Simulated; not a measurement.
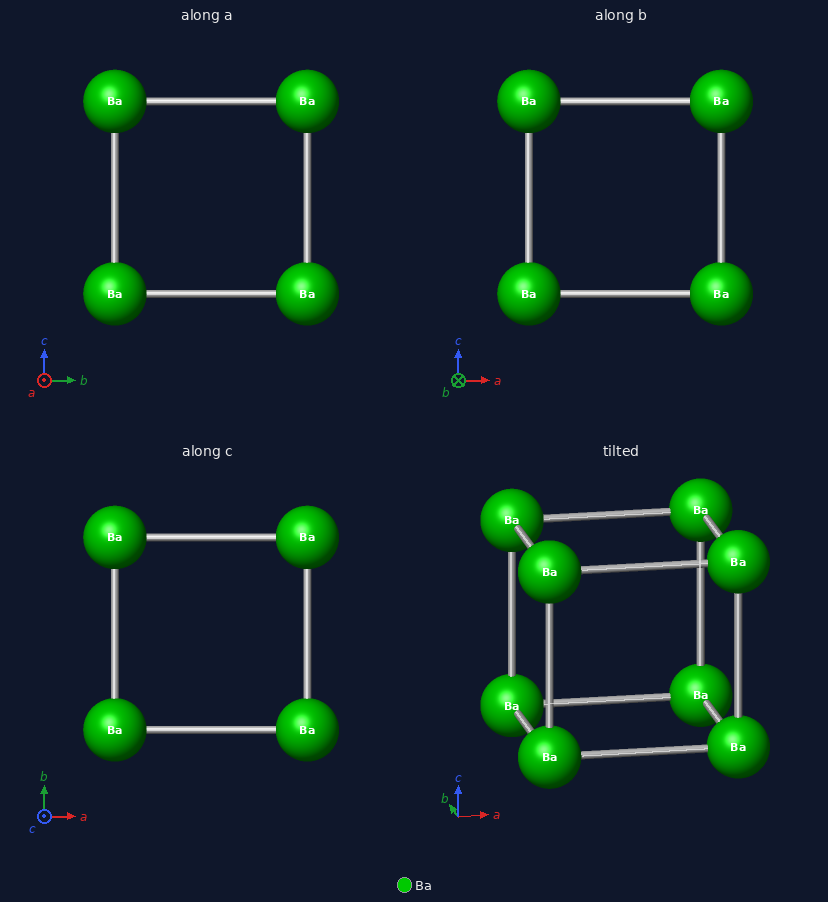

Ball-and-stick representation of a periodic structure, projected along the a axis, along the b axis, along the c axis and slightly off an axis. Lines trace the edges of the conventional unit cell.

Lattice parameters: a = 4.0166 Å, b = 4.0166 Å, c = 4.0166 Å, α = 90.000°, β = 90.000°, γ = 90.000°.

Q: Put the structure into a CIF with its space group and independent sites.

A:
```cif
data_structure
_symmetry_space_group_name_H-M 'P m -3 m'
_symmetry_Int_Tables_number 221
_cell_length_a 4.0166
_cell_length_b 4.0166
_cell_length_c 4.0166
_cell_angle_alpha 90.000
_cell_angle_beta 90.000
_cell_angle_gamma 90.000
_cell_volume 64.80
loop_
_atom_site_label
_atom_site_type_symbol
_atom_site_symmetry_multiplicity
_atom_site_Wyckoff_symbol
_atom_site_fract_x
_atom_site_fract_y
_atom_site_fract_z
_atom_site_occupancy
Ba1 Ba 1 a 0.0000 0.0000 0.0000 1
```

Origin of the cell: a structure type filled with this element by a generator (whether the element takes this form wasn't checked). Earlier steps of the study may have refined or changed the cell and positions. A calculation with the program used it as input.

Time and hardware: the BLYP equation of state behind this took 1.1 s of wall time on 2 threads (processor not recorded). The program was a development build.
